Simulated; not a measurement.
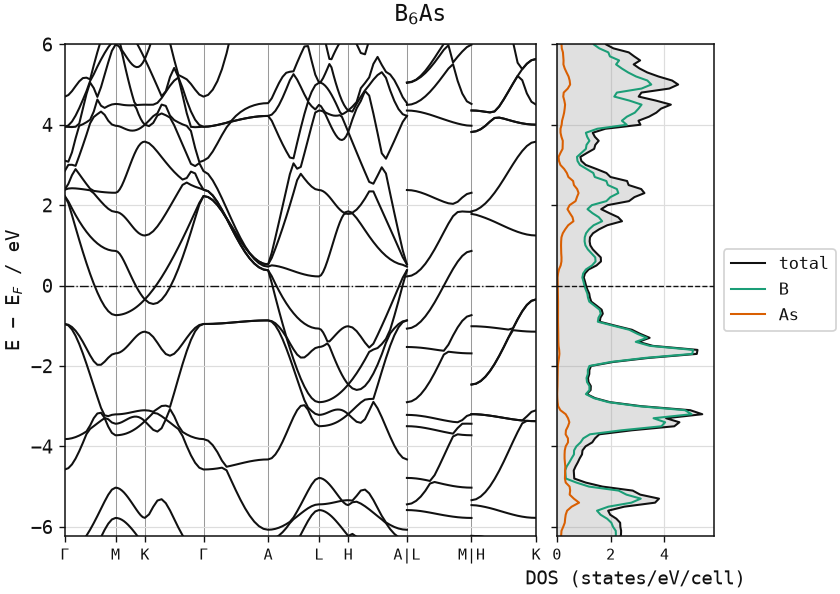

Describe the figure.

Band structure and density of states of B₆As, space group P6/mmm, 7 atoms in the cell. Method: DFT PBE, scalar-relativistic, plane waves, PAW, no spin polarisation, 9×9×10 k mesh, 420 eV cutoff, Gaussian smearing of 0.1 eV. Energies are counted from the Fermi level. The partial curves are projected on Löwdin-orthogonalised atomic shells.

A metal: 2 bands cross the Fermi level along this path. Bands cross the Fermi level on Γ–M, M–K, K–Γ, A–L, H–A and L–M, and not on Γ–A, L–H and H–K. At L the nearest levels lie 1.07 eV below and 0.23 eV above the Fermi level. The density of states at the Fermi level is about 1.1 per eV and cell (mean within 0.25 eV), or 0.16 per atom.

The structure is an invented one, so it need not be a known or stable phase.

Timing: the PBE single point behind this (7 atoms in its input) needed 93 s of wall time on one thread of Arm Neoverse V1, with a peak memory of 0.51 GiB. The host was shared, and the program was a development build.
